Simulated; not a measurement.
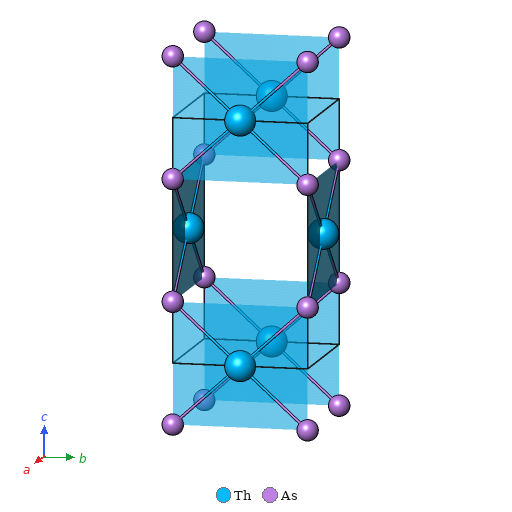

System: ThAs, space group P4_2/mmc (No. 131) (cell built by us, not taken from a database). The picture shows the conventional cell.

Structure:
```
CELL_PARAMETERS angstrom
4.23371 0.00000 0.00000
0.00000 4.23371 0.00000
0.00000 0.00000 7.63474
ATOMIC_POSITIONS crystal
Th 0.00000 0.50000 0.00000
Th 0.50000 0.00000 0.50000
As 0.00000 0.00000 0.25000
As 0.00000 0.00000 0.75000
```

How it was computed, with an electronic-structure code: plane-wave density functional theory, PAW datasets, Gaussian smearing 0.05 eV: equation of state, the given cell scaled in volume with shape and atoms relaxed at each volume (as far as symmetry leaves them free); third-order Birch-Murnaghan fit. Level: PBEsol, no spin polarisation.

```csv
setting,value
PAW set,soft_2
wave cutoff,420 eV
k mesh,8×8×4
```

V(given) is 34.21 Å³/atom.

Describe the result: the energy above the given cell and pressure against V/V(given). The V/V(given) takes the values 0.96, 0.98, 1.00, 1.02, 1.04.

A third-order Birch–Murnaghan fit gives V0 = 34.16 Å³/atom, B0 = 51.2 GPa. The energy above the given cell is 8.40 meV/atom at V/V(given) 0.96 and 8.93 meV/atom at 1.04; the lowest computed point is at V/V(given) 1.00 (0.00 meV/atom). The pressure falls from 2.204 GPa at V/V(given) 0.96 to −2.065 GPa at 1.04, and changes sign near 1.00. The solid is metallic at every point.

```csv
V/V(given),energy above the given cell (meV/atom),pressure (GPa)
0.96,8.40,2.204
0.98,1.77,0.964
1.00,0.00,0.013
1.02,2.33,-1.099
1.04,8.93,-2.065
```

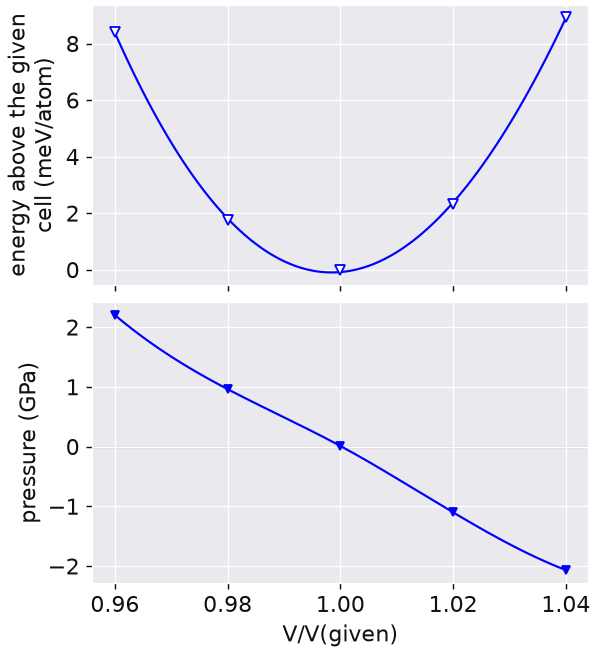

Wall times with 4 atoms in the input, where recorded: PBEsol fixed-volume relaxation (4 runs), 13 to 17 s each; PBEsol single point, 19 s. They ran on 4 threads (processor not recorded). The times give a sense of scale, and aren't a controlled comparison. The program was a development build.
